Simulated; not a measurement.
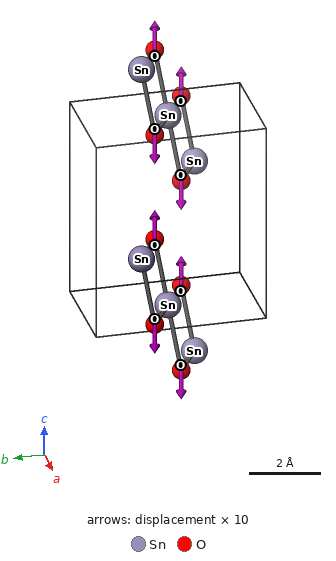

A relaxation of solid SnO₂ (a generated structure, set up in Pmmm). The starting structure is drawn; purple arrows show the displacements (the part carried along by the change of the cell is left out), magnified 10 times.

Style: ball-and-stick. Shown: the cell of the calculation, from a free direction.

The run lets cell and atoms move.

All numbers below come from Kohn-Sham DFT of a periodic cell, PBE, built-in PAW.

Input file:
```yaml
crystal:
  lattice:
    - [3.02327, 0.0, 0.0]
    - [0.0, 4.96468, 0.0]
    - [0.0, 0.0, 5.97696]
  atoms:
    - { symbol: Sn, position: [0.5, 0.5, 0.0] }
    - { symbol: O, position: [0.0, 0.5, 0.77572] }
    - { symbol: O, position: [0.0, 0.5, 0.22428] }
hamiltonian:
  xc: pbe
  pseudopotentials: { kind: paw }
kpoints:
  mp_grid: { grid: [9, 6, 5] }
scf:
  occupations: { method: fermi_dirac, width: 0.05 }
output:
  forces: true
  stress: true
  eigenvalues: true
relax:
  f_tol: 0.01
  max_steps: 40
  cell: { stress_tol: 0.05, p_target: 2.0 }
```

Run as
```bash
dft run input.yaml --threads 2 --pin off --max-ram 5632MiB --backend cpu --events-out ev --progress --plain --runs-dir out
```

Which element moves most?

Oxygen: up to 0.093 Å, against 0.000 Å for tin.

What did the optimiser do to the structure, and how much energy did it gain?

The largest moves relative to the cell, 0.093 Å, are those of O atoms. Sn stays in place. The drawn cell changes as follows: a 3.023 → 3.012 Å (−0.4 %), b 4.965 → 3.981 Å (−19.8 %), c 5.977 → 5.562 Å (−7.0 %); the volume changes by −25.7 %. Among the contacts that change: O–Sn 2.020 → 2.016 Å. The space group stays Pmmm (No. 47). Over 9 accepted moves (14 points after the start) the energy rises by 0.146 eV per cell of the calculation. With the target pressure of 2 GPa, the enthalpy E + pV changes by −0.141 eV per cell of the calculation. Largest force component: 0.00054 eV/Å at the start, 0.0045 eV/Å at the end. Pressure: 0.47 GPa at the start and 2.00 GPa at the end. The line search rejected the trial step at point 7 of the run, counted from 0. The SCF was repeated 4 times at an unchanged geometry on a basis and grid sized afresh for the cell, which shifted the energy by 13.6 meV per cell of the calculation at most.

Time and hardware: the PBE cell relaxation behind this (3 atoms in its input) took 35 s of wall time on 2 threads of Arm Neoverse V2, with a peak memory of 0.39 GiB. The host was shared with other jobs. The program was a development build.
